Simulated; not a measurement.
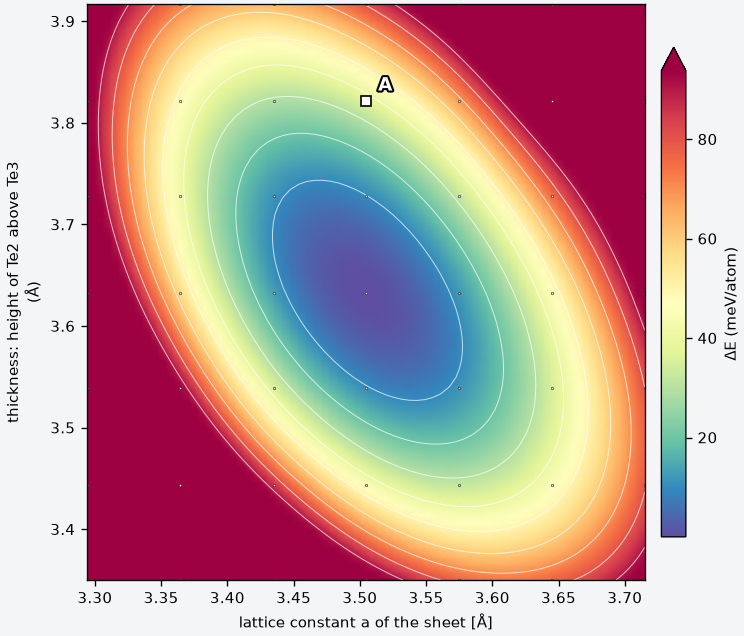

A two-dimensional sheet of Te₂Mo of the 1H type (3 atoms in the cell). The lattice constant and the thickness of a sheet are varied, nothing relaxed. Coordinates scanned: (1) lattice constant a of the sheet (both vectors scaled alike); (2) thickness: height of Te2 above Te3, all heights scaled alike. Grid: 7 × 7 points. Points are written as (first, second). Energies: meV/atom, counted from the lowest grid point. Theory: DFT PBE+D3(BJ), scalar-relativistic, plane waves, PAW. Settings: cutoff 420 eV, k-mesh 9×9×1, gaussian smearing 0.02 eV, no spin polarisation.

In the figure: a smooth colour map with a few white contour lines, dots at the grid points, one colour for all values above the top of the scale, the point A. Between grid points the surface is interpolated.

### Is A at rest? If not, where is it pushed?

A, at (3.505 Å, 3.822 Å), is not a stationary point. The computed force is 290 meV/atom for each Å towards smaller values of the first coordinate and 380 meV/atom for each Å towards smaller values of the second coordinate.

PAW datasets: the set soft_1.

Time and hardware: the run behind this (3 atoms in its input) took 9.2 min on one thread of Arm Neoverse V2. Launch command: `dft run input.yaml --threads 1 --pin off --max-ram 3072MiB --backend cpu --events-out ev --progress --plain --runs-dir out`. The host was shared with other jobs. The program was a development build.
